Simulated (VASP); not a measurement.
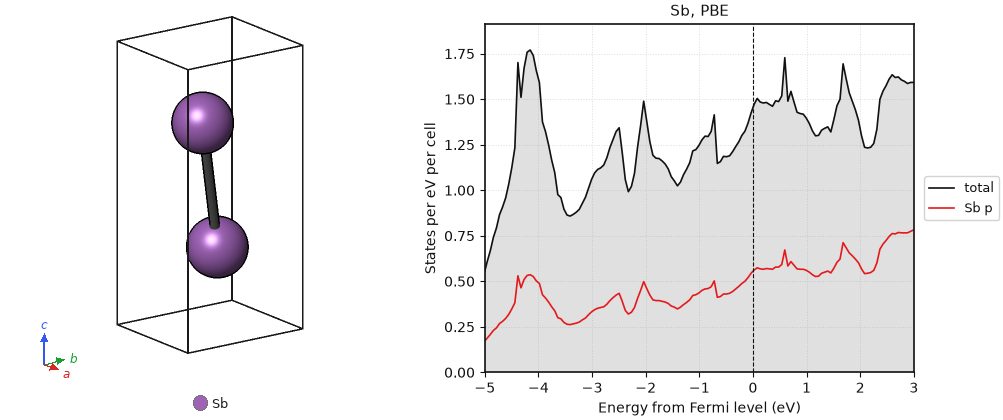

Density of states, beside the structure. Energies are counted from the Fermi level. The partial curves are projected inside the PAW spheres; the rest of the total lies in parts that aren't drawn and between the spheres.

Structure: hcp Sb, space group P6_3/mmc (No. 194), 2 atoms in the cell; a = 3.457 Å, c = 5.304 Å (hexagonal axes).

VASP 6.6.1; PBE, VASP PAW PBE potentials, release 64 (Sb), no spin polarisation, no spin-orbit coupling, 13×13×7 k mesh in the self-consistent step, 520 eV cutoff, Fermi-Dirac smearing of 0.05 eV.

Metal or insulator, and how many states lie at the Fermi level?

Answer. It is a metal. The density of states at the Fermi level is about 1.4 per eV and cell (mean within 0.25 eV), or 0.71 per atom.

The density of states was taken on a 20×20×11 mesh with the tetrahedron method. Spin-orbit coupling is left out, which matters for Sb. This isn't the form of Sb at room conditions, which is rhombohedral.

Timing: the VASP run behind this (2 atoms in its input) took 2 min of wall time on one MPI rank of Intel Xeon Platinum 8375C (Ice Lake). Launch command: `mpirun -np 1 vasp_std > vasp.out`. The host was shared with other jobs, which can slow a run.
